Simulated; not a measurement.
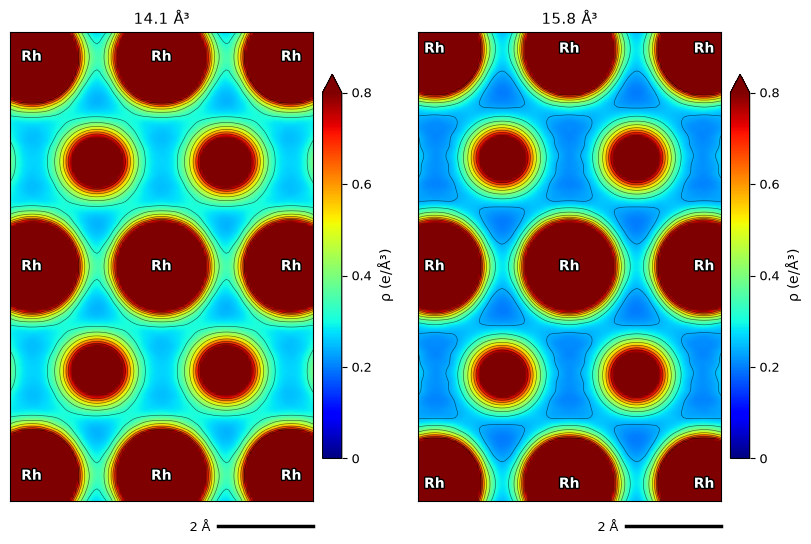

Rh. The valence electron density of cells scaled evenly to different volumes (given per atom above each panel), on the (100) plane of each (indices in the axes of the cell below), at one length scale and on one colour scale.

A generated structure, not necessarily the stable one; the program warned that a starting moment wasn't kept; spin-polarised, but the moments vanished.

All numbers below come from DFT, PBE, plane waves (420 eV) with PAW, scalar-relativistic.

The density is the valence pseudo-density of a PAW calculation; it isn't the true density close to the nuclei.

The largest cell:

```
CELL_PARAMETERS angstrom
2.82757 0.00000 0.00000
-1.41379 2.44875 0.00000
0.00000 0.00000 4.56286
ATOMIC_POSITIONS crystal
Rh 0.33333 0.66667 0.25000
Rh 0.66667 0.33333 0.75000
```

| volume (Å³/atom) | Rh–Rh contact in the plane (Å) | ρ at its midpoint (e/Å³) | 
| --- | --- | --- |
| 14.10 | 2.723 | 0.348 | 
| 14.67 | 2.759 | ? | 
| 15.80 | 2.828 | 0.284 | 

Question: Estimate the missing row, and compare with the calculation.

Answer: Over the known rows ln ρ falls by 1.94 per Å of Rh–Rh distance (the line through the two), which gives 0.325 e/Å³ at 2.759 Å; the calculation gives 0.324 e/Å³.

Timing: 3 timed runs behind this (inputs of 2 atoms) needed 6 to 9.6 s of wall time each, on 2 threads of Intel Xeon 6975P-C (Granite Rapids). Launch command: `dft run input.yaml --threads 2 --pin off --max-ram 6144MiB --backend cpu --events-out ev --progress --plain --runs-dir out`. The hosts were shared, and the program was a development build.
